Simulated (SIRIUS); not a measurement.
# Ge (Pm-3m) in SIRIUS: equation of state, part 2 of 2

SIRIUS 7.10.0. Earlier steps stand in the parts before.

## Step 7: Single point, PBE, 21.11 Å³/atom (volume scaled by 1.06)

sirius.json

```json
{
  "control": {
    "processing_unit": "cpu",
    "verbosity": 2,
    "num_bands_to_print": 14,
    "print_forces": true,
    "print_stress": true
  },
  "parameters": {
    "electronic_structure_method": "pseudopotential",
    "xc_functionals": ["XC_GGA_X_PBE", "XC_GGA_C_PBE"],
    "gk_cutoff": 8.9,
    "pw_cutoff": 17.8,
    "ngridk": [10, 10, 10],
    "shiftk": [0, 0, 0],
    "smearing": "fermi_dirac",
    "smearing_width": 0.0018374661,
    "num_bands": 14,
    "num_mag_dims": 0,
    "num_dft_iter": 100,
    "energy_tol": 1e-08,
    "density_tol": 1e-06
  },
  "iterative_solver": {
    "type": "davidson",
    "min_tolerance": 1e-09,
    "tolerance_scale": [0.1, 0.25]
  },
  "mixer": {
    "type": "anderson",
    "beta": 0.7,
    "max_history": 8
  },
  "settings": {
    "tol_ne": 1e-10,
    "pseudo_grid_cutoff": 6.5
  },
  "unit_cell": {
    "lattice_vectors": [
      [1.0, 0.0, 0.0],
      [0.0, 1.0, 0.0],
      [0.0, 0.0, 1.0]
    ],
    "lattice_vectors_scale": 5.2225037471,
    "atom_coordinate_units": "lattice",
    "atom_types": ["Ge"],
    "atom_files": {
      "Ge": "Ge.json"
    },
    "atoms": {
      "Ge": [
        [0.0, 0.0, 0.0]
      ]
    }
  }
}
```

Potentials or basis: PseudoDojo 0.4.1 PBE standard (scalar relativistic).

Started as:

```sh
$ upf_to_json Ge.upf
$ OMP_NUM_THREADS=1 sirius.scf --input=sirius.json --output=out.json --task=0
```

Output:

```text
[info] SIRIUS version : 7.10.0
[info] number of MPI ranks           : 1
[info] MPI grid                      : 1 1
[info] maximum number of OMP threads : 1
[fft] FFT context for density and potential
[fft] =====================================
[fft]   comm size                             : 1
[fft]   plane wave cutoff                     : 17.8
[fft]   grid size                             : 32 32 32   total : 32768
[fft]   grid limits                           : -15 16   -15 16   -15 16
[fft]   number of G-vectors within the cutoff : 6759
[fft]   local number of G-vectors             : 6759
[fft]   number of G-shells                    : 396
[fft] FFT context for coarse grid
[fft] =====================================
[fft]   comm size                             : 1
[fft]   plane wave cutoff                     : 17.8
[fft]   grid size                             : 32 32 32   total : 32768
[fft]   grid limits                           : -15 16   -15 16   -15 16
[fft]   number of G-vectors within the cutoff : 6759
[fft]   local number of G-vectors             : 6759
[fft]   number of G-shells                    : 396
[unit cell] lattice vectors
[unit cell]   a1 :       5.2225037471      0.0000000000      0.0000000000
[unit cell]   a2 :       0.0000000000      5.2225037471      0.0000000000
[unit cell]   a3 :       0.0000000000      0.0000000000      5.2225037471
[unit cell] reciprocal lattice vectors
[unit cell]   b1 :       1.2030982861      0.0000000000      0.0000000000
[unit cell]   b2 :       0.0000000000      1.2030982861      0.0000000000
[unit cell]   b3 :       0.0000000000      0.0000000000      1.2030982861
[unit cell] unit cell volume :       142.44141549 [a.u.^3]
[unit cell] 1/sqrt(omega)    :         0.08378801
[unit cell] MT volume        :         0.00000000 ( 0.00%)
[unit cell] IT volume        :       142.44141549 (100.00%)
[unit cell] number of atom types : 1
[unit cell] type id : 0 symbol : Ge mt_radius :  15.590000 num_atoms : 1
[unit cell] total number of atoms : 1
[unit cell] number of symmetry classes : 1
[unit cell] number of PAW atoms : 0
[unit cell] atom id  type id  class id             position                      vector_field
[unit cell] ------------------------------------------------------------------------------------------
[unit cell]      0        0        0      0.00000   0.00000   0.00000      0.00000   0.00000   0.00000
[... 277 lines left out ...]
[find] smearing (-TS)                 :      -0.00015399
[find] SCF correction                 :       0.00000695
[find] Total energy                   :     -89.31278211 (Ha),    -178.62556422 (Ry)
[find] Free energy (E-TS)             :     -89.31293610 (Ha),    -178.62587220 (Ry)
[find] band gap (eV)                  :       0.00000000
[find] Efermi                         :       0.37662110
[find] iteration : 8, RMS : 1.134878953543e-07, energy difference : 1.043460429173e-09
[find] Hartree energy of density residual : 1.273418583539e-12
[find] bands are converged : true
[find] iterative solver converged : true
[find] converged after 9 SCF iterations!
[find] Charges and magnetic moments
[find] --------------------------------------------------------------------------------
[find] total charge          : 14.000000
[find] Energy
[find] --------------------------------------------------------------------------------
[find] valence_eval_sum               :      -4.48982306
[find] <rho|V^{XC}>                   :     -14.52146196
[find] <rho|E^{XC}>                   :     -21.79673973
[find] <mag|B^{XC}>                   :       0.00000000
[find] <rho|V^{H}>                    :      48.61190937
[find] one-electron contribution      :     -38.58027047 (Ha),     -77.16054094 (Ry)
[find] hartree contribution           :      24.30595468
[find] xc contribution                :     -21.79673973
[find] ewald contribution             :     -53.24173355
[find] PAW contribution               :       0.00000000
[find] smearing (-TS)                 :      -0.00015399
[find] SCF correction                 :       0.00000695
[find] Total energy                   :     -89.31278211 (Ha),    -178.62556422 (Ry)
[find] Free energy (E-TS)             :     -89.31293610 (Ha),    -178.62587220 (Ry)
[find] band gap (eV)                  :       0.00000000
[find] Efermi                         :       0.37662110
[ground_state] === stress tensor components [kbar] ===
[ground_state] === stress_kin ===
[ground_state] -92288.040630    0.000000    0.000000
[ground_state]     0.000000-92288.040630   -0.000000
[ground_state]     0.000000   -0.000000-92288.040630
[ground_state] === stress_har ===
[ground_state] -16734.500509    0.000000   -0.000000
[ground_state]     0.000000-16734.500509    0.000000
[ground_state]    -0.000000    0.000000-16734.500509
[ground_state] === stress_ewald ===
[ground_state] 36656.606532    0.000000    0.000000
[ground_state]     0.00000036656.606532   -0.000000
[ground_state]     0.000000   -0.00000036656.606532
[ground_state] === stress_vloc ===
[ground_state] -10099.387280    0.000000   -0.000000
[ground_state]     0.000000-10099.387280    0.000000
[ground_state]    -0.000000    0.000000-10099.387280
[ground_state] === stress_xc ===
[ground_state] -14463.565076    0.000000   -0.000000
[ground_state]     0.000000-14463.565076    0.000000
[ground_state]    -0.000000    0.000000-14463.565076
[ground_state] === stress_core ===
[ground_state] 25069.981018    0.000000    0.000000
[ground_state]     0.00000025069.981018    0.000000
[ground_state]     0.000000    0.00000025069.981018
[ground_state] === stress_nonloc ===
[ground_state] 71897.053614    0.000000    0.000000
[ground_state]     0.00000071897.053614   -0.000000
[ground_state]     0.000000   -0.00000071897.053614
[ground_state] === stress_us_nl ===
[ground_state] 71897.053614    0.000000    0.000000
[ground_state]     0.00000071897.053614   -0.000000
[ground_state]     0.000000   -0.00000071897.053614
[ground_state] === stress_total ===
[ground_state]    38.147669    0.000000    0.000000
[ground_state]     0.000000   38.147669   -0.000000
[ground_state]     0.000000   -0.000000   38.147669
[ground_state] ==== total Forces in Ha/bohr =====
[ground_state] atom:    0, force:       0.0000000      0.0000000      0.0000000
[... 8 lines left out ...]
[ground_state] ==== Ewald forces from ions =====
[ground_state] atom:    0, force:       0.0000000      0.0000000      0.0000000
[~DFT_ground_state] local op. applied: 17240
[~DFT_ground_state] evp. work count: 5181.38
[~DFT_ground_state] number of iterative solver steps: 1620
```

Results:

- Free energy: -2430.3288 eV
- Pressure: -3.8 GPa
- Band gap on the k mesh: none (metal or under the smearing width)

## Step 8: Equation of state, PBE

No new run: the results of the series are fitted here.

What came out:

```
Equilibrium volume                      : 19.80 Å³/atom
Bulk modulus                            : 69 GPa
Pressure derivative of the bulk modulus : 4.6 (rough: it moves with the points fitted)
```

Energy against volume, from the lowest point:
| volume (Å³/atom) | energy (meV/atom) |
| --- | --- |
| 18.718 | 13.93 |
| 19.116 | 5.29 |
| 19.515 | 0.75 |
| 19.913 | 0.00 |
| 20.311 | 2.61 |
| 20.709 | 8.21 |
| 21.108 | 16.44 |

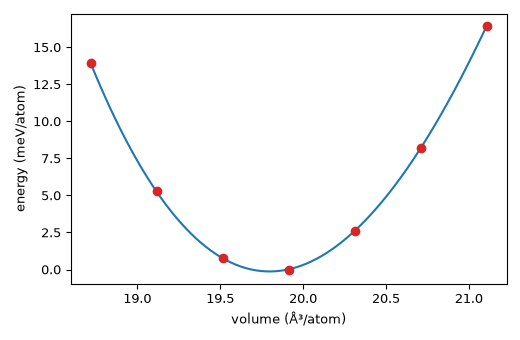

The points and the Birch-Murnaghan fit.
